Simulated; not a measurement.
This input was run:

```
crystal:
  lattice:
    - [3.1376953441, 0.0, 0.0]
    - [0.0, 3.1376953441, 0.0]
    - [0.0, 0.0, 3.1376953441]
  atoms:
    - { symbol: Ba, position: [0.0, 0.0, 0.0] }
    - { symbol: O, position: [0.5, 0.5, 0.5] }
kpoints:
  mp_grid: { grid: [8, 8, 8] }
  band_path:
    path: [[0.0, 0.0, 0.0], [0.0, 0.5, 0.0], [0.5, 0.5, 0.0], [0.5, 0.5, 0.5]]
    npoints: 1
hamiltonian:
  xc: pbe
scf:
  occupations: { method: fermi_dirac, width: 0.02 }
  n_extra_bands: 4
output:
  forces: true
  stress: true
  eigenvalues: true
```

Run as:
```bash
dft run input.yaml --threads 4 --pin off --max-ram 3686MiB --backend cpu --events-out ev --progress --plain --runs-dir out
```

Predict the main features of the density of states.

There is a gap; over the k points computed it is 1.66 eV (direct among those points). The upper group of valence states starts about 3.6 eV under the valence-band top, with a gap beneath it; it holds about 6 electrons a cell. Within the window shown, the tallest peak of the filled states lies 0.7 eV under the valence-band top, at about 4.1 states per eV and cell.

The cell is at 22 GPa in this functional.

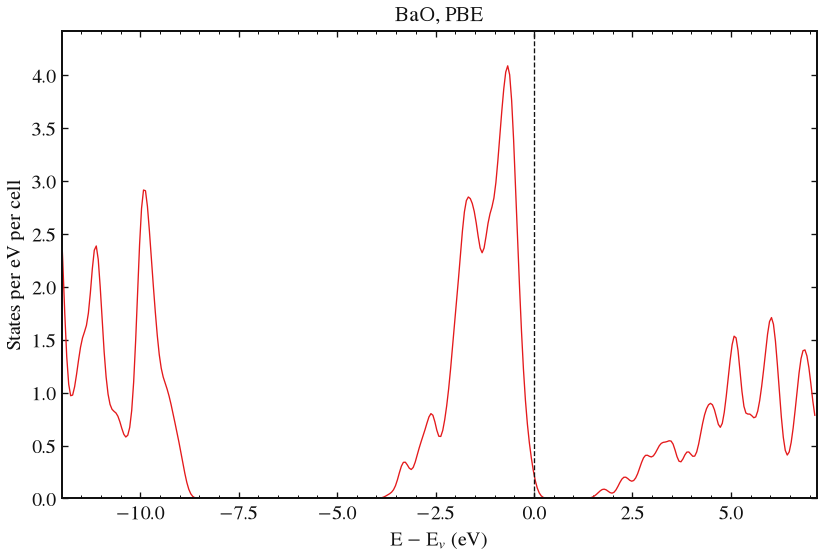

Density of states. Energies are counted from the top of the valence band. The curve is built from the levels of the k mesh with Gaussians 0.3 eV wide, which also blur the band edges.

Time and hardware: the PBE single point behind this (2 atoms in its input) needed 2.1 s (wall time) on 4 threads (processor not recorded). The program was a development build.
